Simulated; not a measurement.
System: SrTe.

```
CELL_PARAMETERS angstrom
4.04471 0.00000 0.00000
0.00000 4.04471 0.00000
0.00000 0.00000 4.04471
ATOMIC_POSITIONS crystal
Sr 0.00000 0.00000 0.00000
Te 0.50000 0.50000 0.50000
```

Space group Pm-3m; started from the CsCl prototype, which need not be the ambient phase; changed on purpose from its base cell (hydrostatic strain -0.8%).

Theory: DFT, HSE06, plane waves, PAW.

What will maps of the valence pseudo-density and electron localisation function show?

Sr–Te (3.50 Å): ρ is about 0.12 e/Å³ halfway, with its minimum of 0.1 e/Å³ about 1.5 Å from Sr; the ELF peaks at about 0.75 in the valence shell of Te, 1.4 Å from its nucleus, and drops to about 0.10 between the two atoms.

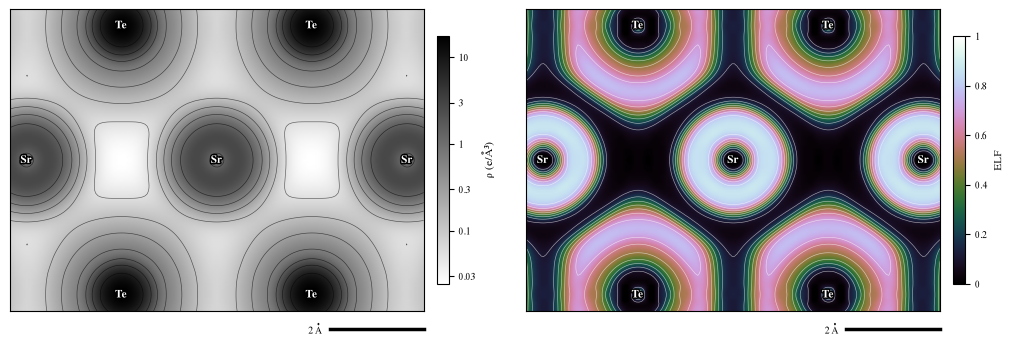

Computed valence pseudo-density and electron localisation function on the (011̄) plane of the conventional cell, in this order. 

The HSE06 single point behind this (2 atoms in its input) needed 8 s of wall time on 4 threads (processor not recorded). The command was `dft run input.yaml --threads 4 --pin off --max-ram 3686MiB --backend cpu --events-out ev --progress --plain --runs-dir out`. The program was a development build.
